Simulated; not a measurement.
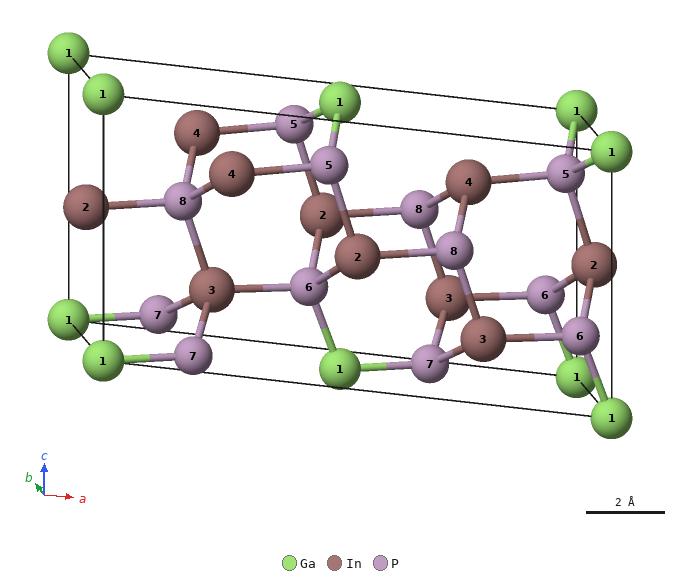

Fig. 1: The structure (ball-and-stick view of the cell 2 times as large as that of the calculation, set on its symmetry axes, seen slightly off an axis; atoms are numbered from 1 in the order of the input). An atom can appear more than once, as a periodic image.

**In₃GaP₄: band-structure calculation**

- system: In₃GaP₄ (8 atoms in the cell)
- method: DFT, PBE with spin-orbit coupling, plane waves, PAW

The structure was built on a prototype by a generator; it need not be a known phase. The geometry comes from this level: r2SCAN. Figures and captions count atoms from 1; the log counts them from 0 in places.

The program's output:
```
scf.n_extra_bands = 12 over 72 filled bands (N_el = 72.0): the run solves 84 bands
Engine: dft, x86_64-unknown-linux-gnu
Pseudopotentials: kind: paw_fr
Pseudopotential: Ga, paw_fr, valence charge 13, recommended cutoff 420 eV (normal), Ga.paw#standard-fr
Pseudopotential: In, paw_fr, valence charge 13, recommended cutoff 420 eV (normal), In.paw#standard-fr
Pseudopotential: P, paw_fr, valence charge 5, recommended cutoff 420 eV (normal), P.paw#standard-fr
Functional definition: PBE
  parameter kappa = 0.804
  parameter beta = 0.06672455060314922
  exchange = pbe_x(kappa = kappa, mu = beta*pi^2/3)
  correlation = pbe_c(beta = beta)
non-collinear run that drives no moment, with spin-orbit: no starting moment large enough to seed its density (crystal.atoms[].spin), no starting occupations that ask for one, no magnetisation constraint and no magnetic field, so the semilocal B_xc is pinned to zero
Crystal: 8 atoms, lattice volume = 194.494 Å³
Basis set: ecut = 420 eV, 3807 PW (Γ), exchange–correlation on 96×96×96 points (8 copies of the dense FFT grid, shifted against one another)
Bands: 84, of which v1, the nominal top of the filled ones, is band 72 counted from 1 (71 counted from 0)
Symmetry: 2 space group operations + 2 with time reversal
Magnetic group: BNS 8.33 (UNI 40), of the structure as read, at distance tolerance 5.8e-5 Å
k-points: 47 of 144 (time reversal used)
Projection manifold: j_resolved (fully-relativistic pseudo-atomic orbitals)
Non-local potential: Ga, projectors of the file, l = 0: 2, l = 1: 4, l = 2: 6, l = 3: 2
Non-local potential: In, projectors of the file, l = 0: 2, l = 1: 4, l = 2: 4, l = 3: 4
Non-local potential: P, projectors of the file, l = 0: 2, l = 1: 4, l = 2: 4
PAW form: soft (Blöchl's): semilocal exchange-correlation on the pseudo side does not see the compensation charge
PAW one-centre angular grid: Ga, 590 points (default); XC on 64 Gauss nodes
PAW one-centre angular grid: In, 590 points (default); XC on 64 Gauss nodes
PAW one-centre angular grid: P, 110 points (default); XC on 64 Gauss nodes
Initial density: superposition of atomic densities (chi_scale 0.1, normalization cell, long waves kept (reshape's long-wave potential 0.02 eV rms))
Initial wavefunctions: pseudopotential atomic-orbital guess
Functional: x = pbe(κ = 0.804, μ = 0.2195149727645171), c = pbe(β = 0.06672455060314922)
SCF iter   1: F=—  HF=-23608.074449 eV  |F-HF|=—  |Δ(HF+E_count)|=         —  Δρ=3.61e-2  dr2=3.29e0  dr2_m=0.00e0 (ungated)  ethr=3.10e-3  |M|=0.00e0 ∫|m|=0.00e0 μB  |m|>n=0.0e0 m-floor=0.0e0 τ_xc=0.0e0  β_m=0.30  ⟨swp⟩=7.7  Hψ=20587  notcnv=0  defer=1
preconditioner: auto → Resta (q_TF=auto, 2.312 Å⁻¹)  ε∞=4.1  [insulator: Δε(μ)=0.958 eV  Ē_g=12.742 eV  σ=0.020 eV  W_gap=1.00  n_scr=40 (ndim 8)  ℏωp=22.6 eV  f_vac=0.000  D(μ)=0.00/eV (n_scr^D=0)  ε∞_Penn≈4.1]
spin=Noncollinear: Resta preconditioning applied to the charge; magnetization (m_x, m_y, m_z) channels mix plain (no charge-response kernel on spin).
SCF iter   2: F=—  HF=-23607.558434 eV  |F-HF|=—  |Δ(HF+E_count)|=   5.16e-1  Δρ=2.59e-2  dr2=1.51e0  dr2_m=0.00e0 (ungated)  ethr=3.10e-3  |M|=0.00e0 ∫|m|=0.00e0 μB  |m|>n=0.0e0 m-floor=0.0e0 τ_xc=0.0e0  β_m=0.60  ⟨swp⟩=2.0  Hψ=4809  notcnv=0  defer=276
SCF iter   3: F=—  HF=-23607.257273 eV  |F-HF|=—  |Δ(HF+E_count)|=   3.01e-1  Δρ=5.17e-3  dr2=5.47e-2  dr2_m=0.00e0 (ungated)  ethr=2.09e-3  |M|=0.00e0 ∫|m|=0.00e0 μB  |m|>n=0.0e0 m-floor=0.0e0 τ_xc=0.0e0  β_m=0.71  ⟨swp⟩=3.1  Hψ=5589  notcnv=0  defer=276
SCF iter   4: F=—  HF=-23607.268557 eV  |F-HF|=—  |Δ(HF+E_count)|=   1.13e-2  Δρ=2.16e-3  dr2=9.87e-3  dr2_m=0.00e0 (ungated)  ethr=7.59e-5  |M|=0.00e0 ∫|m|=0.00e0 μB  |m|>n=0.0e0 m-floor=0.0e0 τ_xc=0.0e0  β_m=0.63  ⟨swp⟩=2.9  Hψ=7610  notcnv=0  defer=274
SCF iter   5: F=—  HF=-23607.266561 eV  |F-HF|=—  |Δ(HF+E_count)|=   2.00e-3  Δρ=8.47e-4  dr2=1.61e-3  dr2_m=0.00e0 (ungated)  ethr=1.37e-5  |M|=0.00e0 ∫|m|=0.00e0 μB  |m|>n=0.0e0 m-floor=0.0e0 τ_xc=0.0e0  β_m=0.81  ⟨swp⟩=2.0  Hψ=7348  notcnv=0  defer=274
SCF iter   6: F=—  HF=-23607.268672 eV  |F-HF|=—  |Δ(HF+E_count)|=   2.11e-3  Δρ=2.33e-4  dr2=1.03e-4  dr2_m=0.00e0 (ungated)  ethr=2.24e-6  |M|=0.00e0 ∫|m|=0.00e0 μB  |m|>n=0.0e0 m-floor=0.0e0 τ_xc=0.0e0  β_m=0.91  ⟨swp⟩=2.0  Hψ=7348  notcnv=0  defer=274
SCF iter   7: F=—  HF=-23607.268876 eV  |F-HF|=—  |Δ(HF+E_count)|=   2.03e-4  Δρ=3.88e-5  dr2=3.45e-6  dr2_m=0.00e0 (ungated)  ethr=1.43e-7  |M|=0.00e0 ∫|m|=0.00e0 μB  |m|>n=0.0e0 m-floor=0.0e0 τ_xc=0.0e0  β_m=0.94  ⟨swp⟩=3.4  Hψ=8571  notcnv=0  defer=274
SCF iter   8: F=—  HF=-23607.268947 eV  |F-HF|=—  |Δ(HF+E_count)|=   7.17e-5  Δρ=1.14e-5  dr2=4.56e-7  dr2_m=0.00e0 (ungated)  ethr=4.79e-9  |M|=0.00e0 ∫|m|=0.00e0 μB  |m|>n=0.0e0 m-floor=0.0e0 τ_xc=0.0e0  β_m=0.89  ⟨swp⟩=2.0  Hψ=6928  notcnv=0  defer=274
SCF iter   9: F=-23607.268948 eV  HF=-23607.268948 eV  |F-HF|=3.98e-8  |Δ(HF+E_count)|=   3.93e-7  Δρ=3.13e-6  dr2=2.06e-8  dr2_m=0.00e0 (ungated)  ethr=1.39e-10  |M|=0.00e0 ∫|m|=0.00e0 μB  |m|>n=0.0e0 m-floor=0.0e0 τ_xc=0.0e0  ⟨swp⟩=15.3  Hψ=18741  notcnv=0
SCF 1 converged in 9 iterations: F = -23607.268948 eV  dr2 = 2.06e-8
  greatest PAW one-centre occupation: 0.994 electrons in one spin orbital (limit 2), on the Ga atom at site 0 (counted from 0), in its partial waves of l = 2
NSCF: frozen V_eff on 9 k-points
SCF converged after 9 iterations
Magnetization: |M| = 0.0000 μB,  M = (+0.0000, +0.0000, +0.0000) μB
Absolute magnetization: 0.0000 μB (∫|m|)
  site 0: m = (+0.0000, +0.0000, +0.0000) μB, |m| = 0.0000 μB  (R = 0.98 Å)
  site 1: m = (+0.0000, +0.0000, +0.0000) μB, |m| = 0.0000 μB  (R = 1.05 Å)
  site 2: m = (+0.0000, +0.0000, +0.0000) μB, |m| = 0.0000 μB  (R = 1.04 Å)
  site 3: m = (+0.0000, +0.0000, +0.0000) μB, |m| = 0.0000 μB  (R = 1.04 Å)
  site 4: m = (+0.0000, +0.0000, +0.0000) μB, |m| = 0.0000 μB  (R = 1.00 Å)
  site 5: m = (+0.0000, +0.0000, +0.0000) μB, |m| = 0.0000 μB  (R = 0.99 Å)
  site 6: m = (+0.0000, +0.0000, +0.0000) μB, |m| = 0.0000 μB  (R = 0.98 Å)
  site 7: m = (+0.0000, +0.0000, +0.0000) μB, |m| = 0.0000 μB  (R = 1.04 Å)
Free energy (F): -23607.268948 eV
Harris-Foulkes:  -23607.268948 eV  (|F-HF|=3.98e-8)
Internal energy: -23607.268948 eV  (E = F + TS)
E sigma→0 (E₀):  -23607.268948 eV
Fermi energy:    7.211319 eV
--- Per-component energies (eV) ---
  E_band       = -225.848691
  E_kinetic    = 1125.403398
  E_local      = -6461.819355  (includes V_loc(G=0)·N_el)
  E_nonlocal   = 1663.560659
  E_hartree    = 2700.899539
  E_xc         = -959.891295
  E_vxc        = -597.533613  (∫ρ·V_xc dr)
  E_paw        = -16741.049158  (= ΣΔE_a)
  E_vpaw       = -1357.261631  (= ΣTr[D̂ρ^β])
  E_aug_tail   = -0.000022  (compensation charges beyond the density's cutoff)
  E_ewald      = -4934.372713
  E_smearing   = -0.000000  (= −TS)
  E_closure    = 0.000000  (closes the sum)
  Σ components = -23607.268948   (vs F -23607.268948, Δ=0.00e0)
--- Forces (eV/Å), atoms counted from 1 ---
  atom   1  Ga     0.02671260     0.00000000     0.02839648
  atom   2  In     0.01814172     0.00000000    -0.00988139
  atom   3  In    -0.01761608     0.00000000    -0.00178458
  atom   4  In    -0.01546356     0.00000000    -0.00427235
  atom   5  P     -0.00522929     0.00000000     0.01411116
  atom   6  P      0.01378931     0.00000000    -0.02408699
  atom   7  P     -0.02851646     0.00000000    -0.00234419
  atom   8  P      0.00817864     0.00000000    -0.00014543
  max |Σ_I F_I| component: 7.29e-6 eV/Å
--- Stress (GPa, compression-positive) ---
        1.762653       0.000000      -0.006993
        0.000000       1.775885       0.000000
       -0.006993       0.000000       1.748710
  P = ⅓ Tr σ = 1.7624 GPa (17.624 kbar)
--- Band table (eV; the first three rows and the last of 47) ---
  k-point 0: bands = ["-7.9884", "-7.9884", "-7.9753", "-7.9753", "-7.8419", "-7.8419", "-7.8067", "-7.8067", "-7.7725", "-7.7725", "-7.7614", "-7.7614", "-7.7523", "-7.7523", "-7.7252", "-7.7252", "-7.5502", "-7.5502", "-7.5074", "-7.5074", "-7.4881", "-7.4881", "-7.0535", "-7.0535", "-6.9788", "-6.9788", "-6.9719", "-6.9719", "-6.9392", "-6.9392", "-6.9177", "-6.9177", "-6.8871", "-6.8871", "-6.8795", "-6.8795", "-6.8468", "-6.8468", "-6.8369", "-6.8369", "-4.8236", "-4.8236", "-3.0584", "-3.0584", "-2.8357", "-2.8357", "-2.7271", "-2.7271", "0.8783", "0.8783", "1.2758", "1.2758", "1.5449", "1.5449", "3.9780", "3.9780", "4.0832", "4.0832", "4.8282", "4.8282", "5.2068", "5.2068", "5.7892", "5.7892", "5.9331", "5.9331", "6.7418", "6.7418", "6.8355", "6.8355", "6.8840", "6.8840", "7.5365", "7.5365", "8.3347", "8.3347", "9.1711", "9.1711", "9.5826", "9.5826", "10.5982", "10.5982", "10.9247", "10.9247"]
  k-point 1: bands = ["-7.9889", "-7.9883", "-7.9752", "-7.9749", "-7.8416", "-7.8402", "-7.8061", "-7.8047", "-7.7789", "-7.7754", "-7.7623", "-7.7616", "-7.7452", "-7.7418", "-7.7285", "-7.7240", "-7.5524", "-7.5515", "-7.5075", "-7.5074", "-7.4885", "-7.4879", "-7.0580", "-7.0535", "-6.9986", "-6.9867", "-6.9610", "-6.9554", "-6.9422", "-6.9347", "-6.9179", "-6.9172", "-6.8888", "-6.8822", "-6.8777", "-6.8768", "-6.8514", "-6.8513", "-6.8450", "-6.8376", "-4.6647", "-4.6643", "-3.4827", "-3.4759", "-2.9463", "-2.9411", "-2.4889", "-2.4869", "0.8681", "0.8705", "1.3129", "1.3140", "2.3569", "2.3693", "3.3646", "3.4369", "4.8065", "4.8456", "4.8929", "4.9007", "4.9189", "5.0018", "5.3812", "5.3832", "5.4844", "5.5114", "5.7708", "5.7793", "6.4872", "6.5317", "6.5765", "6.5770", "8.5403", "8.5455", "9.0273", "9.0329", "9.4326", "9.4570", "9.6619", "9.6829", "10.5068", "10.5287", "10.7221", "10.7504"]
  k-point 2: bands = ["-7.9888", "-7.9888", "-7.9748", "-7.9748", "-7.8397", "-7.8397", "-7.8041", "-7.8041", "-7.7804", "-7.7804", "-7.7620", "-7.7620", "-7.7359", "-7.7359", "-7.7279", "-7.7279", "-7.5536", "-7.5536", "-7.5075", "-7.5075", "-7.4883", "-7.4883", "-7.0586", "-7.0586", "-6.9992", "-6.9992", "-6.9538", "-6.9538", "-6.9352", "-6.9352", "-6.9169", "-6.9169", "-6.8847", "-6.8847", "-6.8733", "-6.8733", "-6.8573", "-6.8573", "-6.8456", "-6.8456", "-4.3203", "-4.3203", "-4.0386", "-4.0386", "-2.7431", "-2.7431", "-2.6159", "-2.6159", "0.9416", "0.9416", "1.5083", "1.5083", "3.4440", "3.4440", "3.6915", "3.6915", "3.8547", "3.8547", "3.9209", "3.9209", "5.0106", "5.0106", "5.5036", "5.5036", "5.7645", "5.7645", "5.8839", "5.8839", "5.9390", "5.9390", "6.0259", "6.0259", "8.9347", "8.9347", "9.5873", "9.5873", "9.6761", "9.6761", "9.8587", "9.8587", "10.3096", "10.3096", "10.4423", "10.4423"]
  k-point 46: bands = ["-7.9875", "-7.9875", "-7.9753", "-7.9753", "-7.8331", "-7.8331", "-7.8053", "-7.8053", "-7.7891", "-7.7891", "-7.7638", "-7.7638", "-7.7373", "-7.7373", "-7.7307", "-7.7307", "-7.5490", "-7.5490", "-7.5078", "-7.5078", "-7.4883", "-7.4883", "-7.0324", "-7.0324", "-7.0207", "-7.0207", "-6.9637", "-6.9637", "-6.9311", "-6.9311", "-6.9131", "-6.9131", "-6.8858", "-6.8858", "-6.8733", "-6.8733", "-6.8558", "-6.8558", "-6.8457", "-6.8457", "-3.9353", "-3.9353", "-3.6769", "-3.6769", "-3.3610", "-3.3610", "-3.2739", "-3.2739", "2.1263", "2.1263", "2.3482", "2.3482", "2.6361", "2.6361", "2.8147", "2.8147", "4.5758", "4.5758", "4.8132", "4.8132", "4.8711", "4.8711", "5.0580", "5.0580", "5.1797", "5.1797", "5.2823", "5.2823", "6.1577", "6.1577", "6.3606", "6.3606", "8.7493", "8.7493", "9.4134", "9.4134", "9.5029", "9.5029", "9.5429", "9.5429", "10.0648", "10.0648", "10.3391", "10.3391"]
```

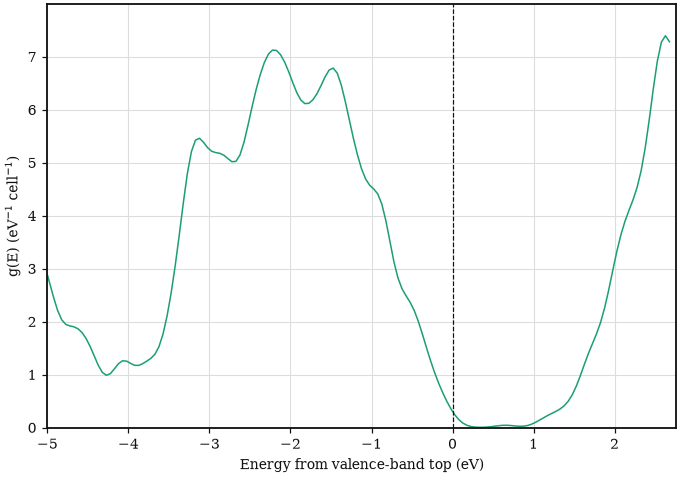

Fig. 2: Density of states (the curve is built from the levels of the k mesh with Gaussians 0.3 eV wide, which also blur the band edges), with energies from the valence-band top. There is a gap of 0.65 eV on the k-point mesh. The curves stop near 2.4 eV above the Fermi level, where the computed bands end. Small ripples come from the finite k-point mesh.

The run was set up as follows.

Input:
```yaml
crystal:
  lattice:
    - [6.793744903, -2.0458243232, 0.0059088028]
    - [6.793744903, 2.0458243232, 0.0059088028]
    - [-1.2291474141, 0.0, 6.9957180018]
  atoms:
    - { symbol: Ga, position: [0.0001543397, 0.0001543397, -0.0009497677] }
    - { symbol: In, position: [0.4998570162, 0.4998570162, 0.4997891526] }
    - { symbol: In, position: [0.2522586018, 0.2522586018, 0.7561327617] }
    - { symbol: In, position: [0.7471764829, 0.7471764829, 0.24371607] }
    - { symbol: P, position: [0.556105893, 0.556105893, 0.1698431357] }
    - { symbol: P, position: [0.0613942918, 0.0613942918, 0.7033637954] }
    - { symbol: P, position: [0.8233593847, 0.8233593847, 0.9416332088] }
    - { symbol: P, position: [0.30969399, 0.30969399, 0.4364716436] }
kpoints:
  mp_grid: { grid: [6, 6, 4] }
  band_path:
    path:
      - [0.0, 0.0, 0.0]
      - [-0.273363053, 0.273363053, 0.0]
      - [0.273363053, 0.726636947, 0.0]
      - [0.5, 0.5, 0.0]
      - [0.5, 0.5, -0.5]
      - [0.2656673386, 0.7343326614, -0.5]
      - [-0.2656673386, 0.2656673386, -0.5]
      - [0.0, 0.0, -0.5]
      - [0.0, 0.5, -0.5]
    npoints: 1
hamiltonian:
  xc: pbe
scf:
  occupations: { method: fermi_dirac, width: 0.02 }
  n_extra_bands: 12
magnetization:
  noncollinear: true
  spin_orbit: true
output:
  forces: true
  stress: true
  eigenvalues: true
```

Command:
```bash
dft run input.yaml --threads 4 --pin off --max-ram 6451MiB --backend cpu --events-out ev --progress --plain --runs-dir out
```

Results in brief:

- outcome: converged
- space group (tolerance 0.01 Å): Cm (8)
- electrons treated: 72
- free energy: −23607.2689 eV
- Fermi energy: 7.211 eV
- band gap: 0.65 eV
- net moment of the cell: 0.00 μB
- integrated absolute moment: 0.00 μB
- pressure: 1.76 GPa
- largest force (length of the vector): 0.039 eV/Å
- hardware: 4 threads of Intel Xeon (Sapphire Rapids), 32 GiB of memory available, shared host
- wall time: 62 s (CPU time 4.1 min)
- peak memory: 2.4 GiB
